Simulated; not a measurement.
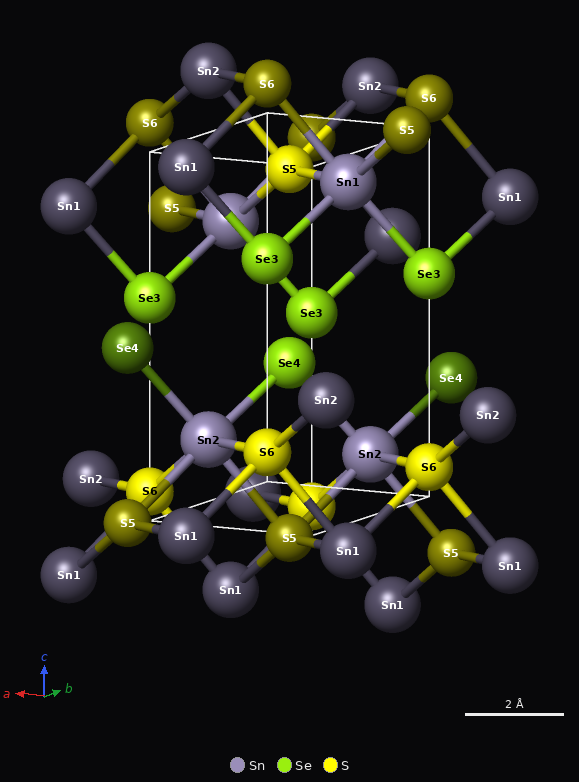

**Figure 1.** The structure as given in the input (ball-and-stick view of the cell of the calculation, seen at an oblique angle; neighbours outside the cell are drawn fainter; atoms are numbered from 1 in the order of the input). Near neighbours in the crystal (not all of them lie inside the picture): Sn has 4 S at 2.67 to 2.69 Å and 2 Se at 2.57 Å; Se has 2 Sn at 2.57 Å; S has 4 Sn at 2.67 to 2.69 Å.

**Geometry relaxation of SnSeS (part 1 of 2)**

- system: SnSeS (Pmmn, 6 atoms in the cell)
- method: DFT, r2SCAN+rVV10, plane waves, PAW, no spin polarisation

The structure was built on a prototype by a generator; it need not be a known phase. The geometry comes from this level: PBEsol. Figures and captions count atoms from 1; the log counts them from 0 in places.

**Output**
```
Engine: dft, x86_64-unknown-linux-gnu
Pseudopotentials: kind: paw
Pseudopotential: Sn, paw, valence charge 14, recommended cutoff 500 eV (meta_gga), Sn.paw
Pseudopotential: Se, paw, valence charge 16, recommended cutoff 500 eV (meta_gga), Se.paw
Pseudopotential: S, paw, valence charge 6, recommended cutoff 500 eV (meta_gga), S.paw
Functional definition: r2SCAN+rVV10
  parameter k0 = 0.174
  parameter k1 = 0.065
  parameter a1 = 4.9479
  exchange = r2scan_x(k0 = k0, k1 = k1, a1 = a1)
  correlation = r2scan_c + rvv10(11.95, 0.0093)
Crystal: 6 atoms, lattice volume = 150.344 Å³
Basis set: ecut = 500 eV, 3847 PW (Γ), exchange–correlation on 128×180×256 points (64 copies of the dense FFT grid, shifted against one another)
Bands: 44, of which v1, the nominal top of the filled ones, is band 36 counted from 1 (35 counted from 0)
Symmetry: 8 space group operations
Space group: Pmmn (ITA 59), of the structure as read, at distance tolerance 5.3e-5 Å
k-points: 36 of 96
Non-local potential: Sn, projectors of the file, l = 0: 2, l = 1: 2, l = 2: 2, l = 3: 2
Non-local potential: Se, projectors of the file, l = 0: 2, l = 1: 2, l = 2: 3, l = 3: 1
Non-local potential: S, projectors of the file, l = 0: 2, l = 1: 2, l = 2: 2
PAW form: soft (Blöchl's): semilocal exchange-correlation on the pseudo side does not see the compensation charge
rVV10 density: all electrons in the spheres
PAW frozen core: Sn, regenerated for the run's functional (the file was generated under x = pbe(κ = 0.804, μ = 0.2195149727645171), c = pbe(β = 0.06672455060314922))
PAW frozen core: Se, regenerated for the run's functional (the file was generated under x = pbe(κ = 0.804, μ = 0.2195149727645171), c = pbe(β = 0.06672455060314922))
PAW frozen core: S, regenerated for the run's functional (the file was generated under x = pbe(κ = 0.804, μ = 0.2195149727645171), c = pbe(β = 0.06672455060314922))
PAW one-centre angular grid: Sn, 590 points (default); XC on 249 of its mesh's 2787 points in the sphere
PAW one-centre angular grid: Se, 590 points (default); XC on 160 Gauss nodes
PAW one-centre angular grid: S, 302 points (default); XC on 160 Gauss nodes
Initial density: superposition of atomic densities (neutral atoms: chi_scale 0, normalization atom), corrected by the library's trained network
Initial wavefunctions: pseudopotential atomic-orbital guess
Functional: x = r2scan, c = r2scan + rvv10(b = 11.95, C = 0.0093); τ floored in thin density (d = 2e-4 eV/Å³)
SCF iter   1: F=—  HF=-24839.546269 eV  |F-HF|=—  |Δ(HF+E_count)|=         —  Δρ=7.39e-3  dr2=2.06e-1  dr2_τ=1.64e-2  ethr=1.77e-3  ⟨swp⟩=6.9  Hψ=6491  notcnv=0  defer=7
preconditioner: auto → Resta (q_TF=auto, 2.413 Å⁻¹)  ε∞=2.8  [insulator: Δε(μ)=0.422 eV  Ē_g=16.461 eV  σ=0.030 eV  W_gap=1.00  n_scr=36 (ndim 8)  ℏωp=21.8 eV  f_vac=0.055  D(μ)=0.00/eV (n_scr^D=0)  ε∞_Penn≈2.8]
SCF iter   2: F=—  HF=-24839.562795 eV  |F-HF|=—  |Δ(HF+E_count)|=   1.65e-2  Δρ=3.78e-3  dr2=1.97e-2  dr2_τ=1.95e-3  ethr=2.86e-4  ⟨swp⟩=3.1  Hψ=2717  notcnv=0  defer=94
SCF iter   3: F=—  HF=-24839.562272 eV  |F-HF|=—  |Δ(HF+E_count)|=   5.23e-4  Δρ=2.04e-3  dr2=5.35e-3  dr2_τ=7.91e-5  ethr=2.73e-5  ⟨swp⟩=2.9  Hψ=2867  notcnv=0  defer=94
SCF iter   4: F=—  HF=-24839.562472 eV  |F-HF|=—  |Δ(HF+E_count)|=   2.00e-4  Δρ=5.70e-4  dr2=3.92e-4  dr2_τ=6.34e-6  ethr=7.43e-6  ⟨swp⟩=2.6  Hψ=2415  notcnv=0  defer=94
SCF iter   5: F=—  HF=-24839.562454 eV  |F-HF|=—  |Δ(HF+E_count)|=   1.81e-5  Δρ=1.18e-4  dr2=2.11e-5  dr2_τ=5.44e-7  ethr=5.44e-7  ⟨swp⟩=2.0  Hψ=2785  notcnv=0  defer=94
SCF iter   6: F=—  HF=-24839.562437 eV  |F-HF|=—  |Δ(HF+E_count)|=   1.72e-5  Δρ=2.41e-5  dr2=1.30e-6  dr2_τ=1.77e-8  ethr=2.93e-8  ⟨swp⟩=2.0  Hψ=2018  notcnv=0  defer=94
SCF iter   7: F=—  HF=-24839.562437 eV  |F-HF|=—  |Δ(HF+E_count)|=   6.66e-7  Δρ=8.50e-6  dr2=2.05e-7  dr2_τ=5.12e-9  ethr=1.81e-9  ⟨swp⟩=2.0  Hψ=2427  notcnv=0  defer=94
SCF iter   8: F=-24839.562437 eV  HF=-24839.562437 eV  |F-HF|=2.68e-9  |Δ(HF+E_count)|=   1.95e-8  Δρ=1.77e-6  dr2=5.67e-9  dr2_τ=1.56e-10  ethr=1.39e-10  ⟨swp⟩=8.8  Hψ=9721  notcnv=0
SCF 1 converged in 8 iterations: F = -24839.562437 eV  dr2 = 5.67e-9
  greatest PAW one-centre occupation: 1.000 electrons in one spin orbital (limit 2), on the Se atom at site 3 (counted from 0), in its partial waves of l = 2
relax step   1: F+E_penalty+E_count = -24839.56243738 eV  Δ(F+E_penalty+E_count) = +0.000e0 eV  max|allowed force component| = 2.411e-1 eV/Å  Δτ_max = 0.0000 Å  P = -0.102 GPa  Ω = 150.344 Å³  (8 SCF iters, dr2 threshold 1.00e-7 eV, accepted)
Crystal: 6 atoms, lattice volume = 155.399 Å³
Basis set: ecut = 500 eV, 3907 PW (Γ), exchange–correlation on 128×180×256 points (64 copies of the dense FFT grid, shifted against one another)
rVV10 density: all electrons in the spheres
Initial density: handed on by an earlier stage of this run
Initial wavefunctions: those handed on with the density
iter 1 solved again at ethr=1.16e-4 eV; its pass at ethr=3.10e-3 eV (dr2=8.35e-2 eV) is discarded
SCF iter   1: F=—  HF=-24839.184028 eV  |F-HF|=—  |Δ(HF+E_count)|=         —  Δρ=9.45e-3  dr2=8.42e-2  dr2_τ=2.46e-1  ethr=1.16e-4  ⟨swp⟩=2.3  Hψ=8636  notcnv=0
preconditioner: auto → Resta (q_TF=auto, 2.400 Å⁻¹)  ε∞=2.7  [insulator: Δε(μ)=0.281 eV  Ē_g=16.542 eV  σ=0.030 eV  W_gap=0.98  n_scr=38 (ndim 8)  ℏωp=21.5 eV  f_vac=0.086  D(μ)=0.03/eV (n_scr^D=0)  ε∞_Penn≈2.7]
SCF iter   2: F=—  HF=-24839.516459 eV  |F-HF|=—  |Δ(HF+E_count)|=   3.32e-1  Δρ=4.72e-3  dr2=2.09e-2  dr2_τ=5.60e-4  ethr=1.16e-4  ⟨swp⟩=3.4  Hψ=3127  notcnv=0
SCF iter   3: F=—  HF=-24839.520211 eV  |F-HF|=—  |Δ(HF+E_count)|=   3.75e-3  Δρ=1.25e-3  dr2=1.74e-3  dr2_τ=1.70e-4  ethr=2.91e-5  ⟨swp⟩=2.2  Hψ=2563  notcnv=0
SCF iter   4: F=—  HF=-24839.521013 eV  |F-HF|=—  |Δ(HF+E_count)|=   8.03e-4  Δρ=4.08e-4  dr2=4.22e-4  dr2_τ=1.74e-5  ethr=2.42e-6  ⟨swp⟩=2.0  Hψ=3153  notcnv=0
SCF iter   5: F=—  HF=-24839.521001 eV  |F-HF|=—  |Δ(HF+E_count)|=   1.24e-5  Δρ=1.60e-4  dr2=5.11e-5  dr2_τ=1.94e-6  ethr=5.86e-7  ⟨swp⟩=2.0  Hψ=2880  notcnv=0
SCF iter   6: F=—  HF=-24839.521011 eV  |F-HF|=—  |Δ(HF+E_count)|=   9.98e-6  Δρ=4.65e-5  dr2=3.28e-6  dr2_τ=7.93e-8  ethr=7.09e-8  ⟨swp⟩=2.0  Hψ=1925  notcnv=0
SCF iter   7: F=-24839.521013 eV  HF=-24839.521013 eV  |F-HF|=1.93e-7  |Δ(HF+E_count)|=   2.13e-6  Δρ=1.24e-5  dr2=3.00e-7  dr2_τ=4.98e-9  ethr=8.33e-10  ⟨swp⟩=9.6  Hψ=12839  notcnv=0
SCF 2 converged in 7 iterations: F = -24839.521013 eV  dr2 = 3.00e-7
relax step   2: F+E_penalty+E_count = -24839.52101316 eV  Δ(F+E_penalty+E_count) = +4.142e-2 eV  max|allowed force component| = 5.177e-1 eV/Å  Δτ_max = 0.1610 Å  P = +0.205 GPa  Ω = 155.399 Å³  energy of the carried Pulay correction = -3.273e-4 eV  (7 SCF iters, dr2 threshold 6.00e-7 eV, rejected (line search))
Crystal: 6 atoms, lattice volume = 152.101 Å³
Basis set: ecut = 500 eV, 3879 PW (Γ), exchange–correlation on 128×180×256 points (64 copies of the dense FFT grid, shifted against one another)
rVV10 density: all electrons in the spheres
iter 1 solved again at ethr=6.09e-5 eV; its pass at ethr=3.10e-3 eV (dr2=4.38e-2 eV) is discarded
SCF iter   1: F=—  HF=-24839.560531 eV  |F-HF|=—  |Δ(HF+E_count)|=         —  Δρ=6.63e-3  dr2=4.38e-2  dr2_τ=1.19e-1  ethr=6.09e-5  ⟨swp⟩=2.9  Hψ=8374  notcnv=0
preconditioner: auto → Resta (q_TF=auto, 2.409 Å⁻¹)  ε∞=3.9  [insulator: Δε(μ)=0.332 eV  Ē_g=10.088 eV  σ=0.030 eV  W_gap=0.99  n_scr=38 (ndim 8)  ℏωp=17.0 eV  f_vac=0.057  D(μ)=0.01/eV (n_scr^D=0)  ε∞_Penn≈3.9]
SCF iter   2: F=—  HF=-24839.569595 eV  |F-HF|=—  |Δ(HF+E_count)|=   9.06e-3  Δρ=3.60e-3  dr2=1.20e-2  dr2_τ=3.28e-4  ethr=6.09e-5  ⟨swp⟩=3.1  Hψ=3068  notcnv=0
SCF iter   3: F=—  HF=-24839.571706 eV  |F-HF|=—  |Δ(HF+E_count)|=   2.11e-3  Δρ=1.16e-3  dr2=1.75e-3  dr2_τ=1.03e-4  ethr=1.67e-5  ⟨swp⟩=2.9  Hψ=3076  notcnv=0
SCF iter   4: F=—  HF=-24839.572226 eV  |F-HF|=—  |Δ(HF+E_count)|=   5.20e-4  Δρ=3.17e-4  dr2=1.78e-4  dr2_τ=1.00e-5  ethr=2.42e-6  ⟨swp⟩=2.0  Hψ=3161  notcnv=0
SCF iter   5: F=—  HF=-24839.572259 eV  |F-HF|=—  |Δ(HF+E_count)|=   3.26e-5  Δρ=1.05e-4  dr2=1.84e-5  dr2_τ=6.61e-7  ethr=2.47e-7  ⟨swp⟩=2.0  Hψ=2880  notcnv=0
SCF iter   6: F=—  HF=-24839.572263 eV  |F-HF|=—  |Δ(HF+E_count)|=   3.68e-6  Δρ=2.89e-5  dr2=1.90e-6  dr2_τ=6.47e-8  ethr=2.56e-8  ⟨swp⟩=2.0  Hψ=2880  notcnv=0
SCF iter   7: F=—  HF=-24839.572234 eV  |F-HF|=—  |Δ(HF+E_count)|=   2.83e-5  Δρ=1.03e-5  dr2=2.20e-7  dr2_τ=6.90e-9  ethr=2.63e-9  ⟨swp⟩=2.0  Hψ=2880  notcnv=0
SCF iter   8: F=—  HF=-24839.572234 eV  |F-HF|=—  |Δ(HF+E_count)|=   7.58e-8  Δρ=3.37e-6  dr2=2.17e-8  dr2_τ=4.26e-10  ethr=3.06e-10  ⟨swp⟩=2.0  Hψ=2880  notcnv=0
SCF iter   9: F=—  HF=-24839.572234 eV  |F-HF|=—  |Δ(HF+E_count)|=   6.63e-9  Δρ=8.77e-7  dr2=1.65e-9  dr2_τ=4.97e-11  ethr=3.01e-11  ⟨swp⟩=3.0  Hψ=2886  notcnv=0
SCF iter  10: F=-24839.572234 eV  HF=-24839.572234 eV  |F-HF|=2.55e-11  |Δ(HF+E_count)|=  2.87e-10  Δρ=1.73e-7  dr2=5.57e-11  dr2_τ=2.35e-12  ethr=1.00e-12  ⟨swp⟩=5.3  Hψ=8611  notcnv=0
SCF 3 converged in 10 iterations: F = -24839.572234 eV  dr2 = 5.57e-11
relax step   3: F+E_penalty+E_count = -24839.57223445 eV  Δ(F+E_penalty+E_count) = -9.797e-3 eV  max|allowed force component| = 2.988e-2 eV/Å  Δτ_max = 0.0485 Å  P = -0.164 GPa  Ω = 152.101 Å³  energy of the carried Pulay correction = -1.150e-4 eV  (10 SCF iters, accepted)
Crystal: 6 atoms, lattice volume = 151.946 Å³
rVV10 density: all electrons in the spheres
iter 1 solved again at ethr=2.30e-7 eV; its pass at ethr=3.10e-3 eV (dr2=1.66e-4 eV) is discarded
SCF iter   1: F=—  HF=-24839.572527 eV  |F-HF|=—  |Δ(HF+E_count)|=         —  Δρ=3.55e-4  dr2=1.59e-4  dr2_τ=3.79e-4  ethr=2.30e-7  ⟨swp⟩=3.0  Hψ=7621  notcnv=0
preconditioner: auto → Resta (q_TF=auto, 2.409 Å⁻¹)  ε∞=3.8  [insulator: Δε(μ)=0.318 eV  Ē_g=10.106 eV  σ=0.030 eV  W_gap=0.99  n_scr=38 (ndim 8)  ℏωp=17.0 eV  f_vac=0.062  D(μ)=0.01/eV (n_scr^D=0)  ε∞_Penn≈3.8]
SCF iter   2: F=—  HF=-24839.572963 eV  |F-HF|=—  |Δ(HF+E_count)|=   4.37e-4  Δρ=1.75e-4  dr2=3.05e-5  dr2_τ=1.39e-6  ethr=2.20e-7  ⟨swp⟩=2.1  Hψ=2522  notcnv=0
SCF iter   3: F=—  HF=-24839.572966 eV  |F-HF|=—  |Δ(HF+E_count)|=   2.68e-6  Δρ=7.89e-5  dr2=7.10e-6  dr2_τ=1.92e-7  ethr=4.24e-8  ⟨swp⟩=2.5  Hψ=2177  notcnv=0
SCF iter   4: F=—  HF=-24839.572968 eV  |F-HF|=—  |Δ(HF+E_count)|=   1.92e-6  Δρ=1.81e-5  dr2=9.06e-7  dr2_τ=5.36e-8  ethr=9.87e-9  ⟨swp⟩=2.2  Hψ=2273  notcnv=0
SCF iter   5: F=-24839.572968 eV  HF=-24839.572968 eV  |F-HF|=6.31e-9  |Δ(HF+E_count)|=   8.40e-8  Δρ=5.20e-6  dr2=4.05e-8  dr2_τ=2.08e-9  ethr=6.15e-10  ⟨swp⟩=9.3  Hψ=12303  notcnv=0
SCF 4 converged in 5 iterations: F = -24839.572968 eV  dr2 = 4.05e-8
relax step   4: F+E_penalty+E_count = -24839.57296802 eV  Δ(F+E_penalty+E_count) = -7.336e-4 eV  max|allowed force component| = 2.130e-2 eV/Å  Δτ_max = 0.0034 Å  P = +0.014 GPa  Ω = 151.946 Å³  energy of the carried Pulay correction = -1.049e-4 eV  (5 SCF iters, dr2 threshold 4.43e-7 eV, accepted)
Crystal: 6 atoms, lattice volume = 151.975 Å³
Basis set: ecut = 500 eV, 3875 PW (Γ), exchange–correlation on 128×180×256 points (64 copies of the dense FFT grid, shifted against one another)
rVV10 density: all electrons in the spheres
iter 1 solved again at ethr=5.72e-8 eV; its pass at ethr=3.10e-3 eV (dr2=4.12e-5 eV) is discarded
SCF iter   1: F=—  HF=-24839.572988 eV  |F-HF|=—  |Δ(HF+E_count)|=         —  Δρ=2.03e-4  dr2=4.69e-5  dr2_τ=1.51e-4  ethr=5.72e-8  ⟨swp⟩=3.0  Hψ=7726  notcnv=0
preconditioner: auto → Resta (q_TF=auto, 2.409 Å⁻¹)  ε∞=3.8  [insulator: Δε(μ)=0.318 eV  Ē_g=10.102 eV  σ=0.030 eV  W_gap=0.99  n_scr=38 (ndim 8)  ℏωp=17.0 eV  f_vac=0.062  D(μ)=0.01/eV (n_scr^D=0)  ε∞_Penn≈3.8]
SCF iter   2: F=—  HF=-24839.573204 eV  |F-HF|=—  |Δ(HF+E_count)|=   2.15e-4  Δρ=1.02e-4  dr2=1.01e-5  dr2_τ=3.46e-7  ethr=5.72e-8  ⟨swp⟩=2.2  Hψ=2527  notcnv=0
SCF iter   3: F=—  HF=-24839.573179 eV  |F-HF|=—  |Δ(HF+E_count)|=   2.43e-5  Δρ=3.31e-5  dr2=1.63e-6  dr2_τ=6.49e-8  ethr=1.40e-8  ⟨swp⟩=2.8  Hψ=2726  notcnv=0
SCF iter   4: F=—  HF=-24839.573180 eV  |F-HF|=—  |Δ(HF+E_count)|=   6.69e-7  Δρ=9.29e-6  dr2=2.04e-7  dr2_τ=8.92e-9  ethr=2.27e-9  ⟨swp⟩=2.0  Hψ=2880  notcnv=0
SCF iter   5: F=-24839.573180 eV  HF=-24839.573180 eV  |F-HF|=1.11e-8  |Δ(HF+E_count)|=   7.21e-8  Δρ=4.09e-6  dr2=3.02e-8  dr2_τ=6.54e-10  ethr=4.68e-11  ⟨swp⟩=8.9  Hψ=10727  notcnv=0
SCF 5 converged in 5 iterations: F = -24839.573180 eV  dr2 = 3.02e-8
relax step   5: F+E_penalty+E_count = -24839.57318020 eV  Δ(F+E_penalty+E_count) = -2.122e-4 eV  max|allowed force component| = 2.436e-2 eV/Å  Δτ_max = 0.0031 Å  P = -0.049 GPa  Ω = 151.975 Å³  energy of the carried Pulay correction = -1.068e-4 eV  (5 SCF iters, dr2 threshold 3.37e-8 eV, accepted)
Crystal: 6 atoms, lattice volume = 151.886 Å³
rVV10 density: all electrons in the spheres
iter 1 solved again at ethr=1.95e-7 eV; its pass at ethr=3.10e-3 eV (dr2=1.40e-4 eV) is discarded
SCF iter   1: F=—  HF=-24839.572969 eV  |F-HF|=—  |Δ(HF+E_count)|=         —  Δρ=3.35e-4  dr2=1.40e-4  dr2_τ=3.54e-4  ethr=1.95e-7  ⟨swp⟩=3.0  Hψ=7571  notcnv=0
preconditioner: auto → Resta (q_TF=auto, 2.409 Å⁻¹)  ε∞=3.8  [insulator: Δε(μ)=0.321 eV  Ē_g=10.106 eV  σ=0.030 eV  W_gap=0.99  n_scr=38 (ndim 8)  ℏωp=17.0 eV  f_vac=0.062  D(μ)=0.01/eV (n_scr^D=0)  ε∞_Penn≈3.8]
SCF iter   2: F=—  HF=-24839.573369 eV  |F-HF|=—  |Δ(HF+E_count)|=   4.00e-4  Δρ=1.54e-4  dr2=2.31e-5  dr2_τ=1.45e-6  ethr=1.95e-7  ⟨swp⟩=2.2  Hψ=2529  notcnv=0
SCF iter   3: F=—  HF=-24839.573343 eV  |F-HF|=—  |Δ(HF+E_count)|=   2.59e-5  Δρ=7.61e-5  dr2=6.40e-6  dr2_τ=1.08e-7  ethr=3.21e-8  ⟨swp⟩=2.1  Hψ=2437  notcnv=0
SCF iter   4: F=—  HF=-24839.573345 eV  |F-HF|=—  |Δ(HF+E_count)|=   1.23e-6  Δρ=2.02e-5  dr2=1.02e-6  dr2_τ=5.41e-8  ethr=8.89e-9  ⟨swp⟩=2.9  Hψ=2870  notcnv=0
SCF iter   5: F=—  HF=-24839.573345 eV  |F-HF|=—  |Δ(HF+E_count)|=   8.33e-8  Δρ=5.27e-6  dr2=5.47e-8  dr2_τ=1.85e-9  ethr=1.42e-9  ⟨swp⟩=2.0  Hψ=2880  notcnv=0
SCF iter   6: F=-24839.573345 eV  HF=-24839.573345 eV  |F-HF|=1.40e-9  |Δ(HF+E_count)|=   1.70e-8  Δρ=1.65e-6  dr2=5.89e-9  dr2_τ=1.45e-10  ethr=5.98e-11  ⟨swp⟩=8.0  Hψ=9043  notcnv=0
SCF 6 converged in 6 iterations: F = -24839.573345 eV  dr2 = 5.89e-9
relax step   6: F+E_penalty+E_count = -24839.57334453 eV  Δ(F+E_penalty+E_count) = -1.643e-4 eV  max|allowed force component| = 1.709e-3 eV/Å  Δτ_max = 0.0037 Å  P = +0.006 GPa  Ω = 151.886 Å³  energy of the carried Pulay correction = -1.010e-4 eV  (6 SCF iters, dr2 threshold 4.30e-8 eV, accepted)
rVV10 density: all electrons in the spheres
Initial wavefunctions: pseudopotential atomic-orbital guess (no wavefunctions were taken with the density)
iter 1 solved again at ethr=3.38e-7 eV; its pass at ethr=3.10e-3 eV (dr2=2.43e-4 eV) is discarded
SCF iter   1: F=—  HF=-24839.573481 eV  |F-HF|=—  |Δ(HF+E_count)|=         —  Δρ=1.90e-5  dr2=2.24e-8  dr2_τ=3.80e-8  ethr=3.38e-7  ⟨swp⟩=3.0  Hψ=10442  notcnv=0
eigensolver tolerance schedule: the retry pair's looser diagonalisation over-reported the residual by 10852.43 of it (diagonalisation noise at an unbounded share of the residual, at the tolerance the schedule requests for it); recorded, not acted on — ethr = c·dr2/N_el stays at c = 1.0e-1
preconditioner: auto → Resta (q_TF=auto, 2.409 Å⁻¹)  ε∞=3.8  [insulator: Δε(μ)=0.324 eV  Ē_g=10.106 eV  σ=0.030 eV  W_gap=0.99  n_scr=38 (ndim 8)  ℏωp=17.0 eV  f_vac=0.062  D(μ)=0.01/eV (n_scr^D=0)  ε∞_Penn≈3.8]
SCF iter   2: F=—  HF=-24839.573462 eV  |F-HF|=—  |Δ(HF+E_count)|=   1.93e-5  Δρ=9.67e-6  dr2=6.69e-9  dr2_τ=8.29e-8  ethr=3.11e-11  ⟨swp⟩=3.3  Hψ=3809  notcnv=0
SCF iter   3: F=—  HF=-24839.573462 eV  |F-HF|=—  |Δ(HF+E_count)|=   2.55e-7  Δρ=3.58e-6  dr2=1.40e-9  dr2_τ=1.09e-8  ethr=9.29e-12  ⟨swp⟩=2.0  Hψ=2161  notcnv=0
SCF iter   4: F=—  HF=-24839.573462 eV  |F-HF|=—  |Δ(HF+E_count)|=   3.87e-8  Δρ=3.46e-7  dr2=9.79e-11  dr2_τ=7.98e-11  ethr=1.95e-12  ⟨swp⟩=2.0  Hψ=2161  notcnv=0
SCF iter   5: F=-24839.573462 eV  HF=-24839.573462 eV  |F-HF|=2.18e-11  |Δ(HF+E_count)|=  1.82e-10  Δρ=6.11e-8  dr2=9.00e-12  dr2_τ=1.32e-12  ethr=1.00e-12  ⟨swp⟩=6.4  Hψ=7072  notcnv=0
SCF 7 converged in 5 iterations: F = -24839.573462 eV  dr2 = 9.00e-12
relax step   7: F+E_penalty+E_count = -24839.57346203 eV  Δ(F+E_penalty+E_count) = -1.175e-4 eV  max|allowed force component| = 1.706e-3 eV/Å  Δτ_max = 0.0000 Å  P = +0.007 GPa  Ω = 151.886 Å³  stress off target by 1.26e-2 GPa  SCF on the basis re-selected at this cell (its energy is not comparable with the rows above)  (5 SCF iters)
```

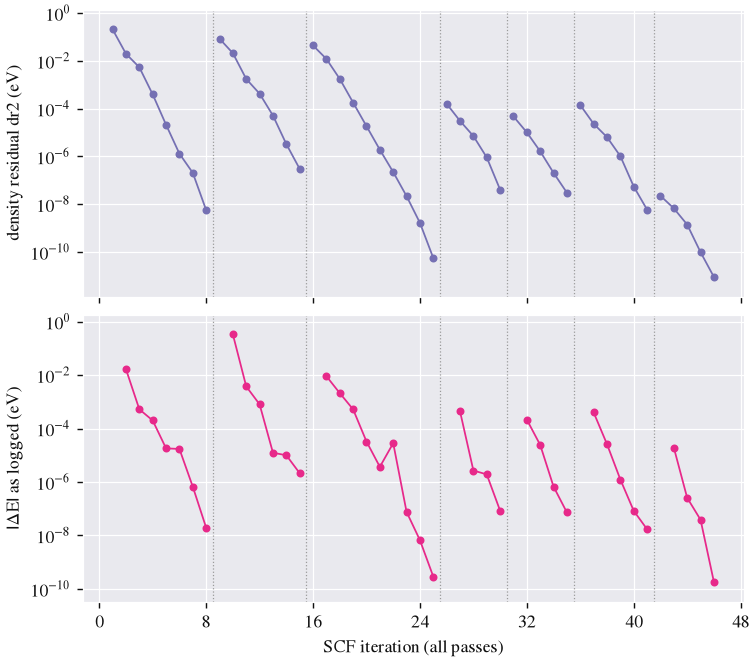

**Figure 2.** Convergence of the self-consistent field: density residual dr2 and size of the energy change against the SCF iteration. The dotted lines part the SCF passes of the relaxation: geometry steps, rejected trials and re-solves on a re-selected basis. The 7 passes take 5 to 10 iterations each, 46 in all.

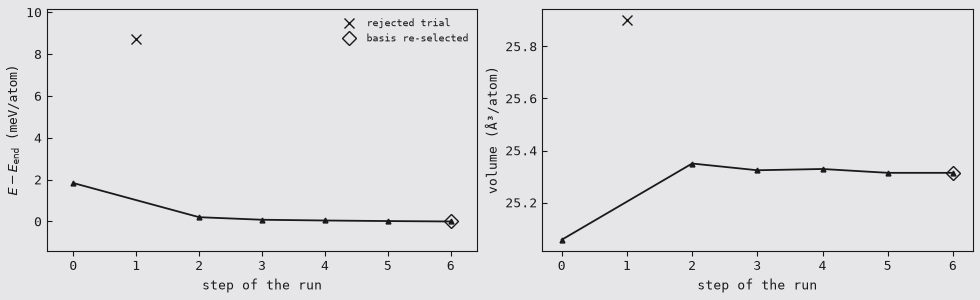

**Figure 3.** Progress of the relaxation, step by step (the first geometry is step 0 here and step 1 in the log).

Time and hardware: the r2SCAN+rVV10 relaxation behind this (6 atoms in its input) took 5 min on 2 threads of Intel Xeon at 2.5 GHz (Skylake/Cascade Lake), with a peak memory of 1 GiB. The command was `dft run input.yaml --threads 2 --pin off --max-ram 2211MiB --backend cpu --events-out ev --progress --plain --runs-dir out`. The host was shared, so the time is rough. The program was a development build.
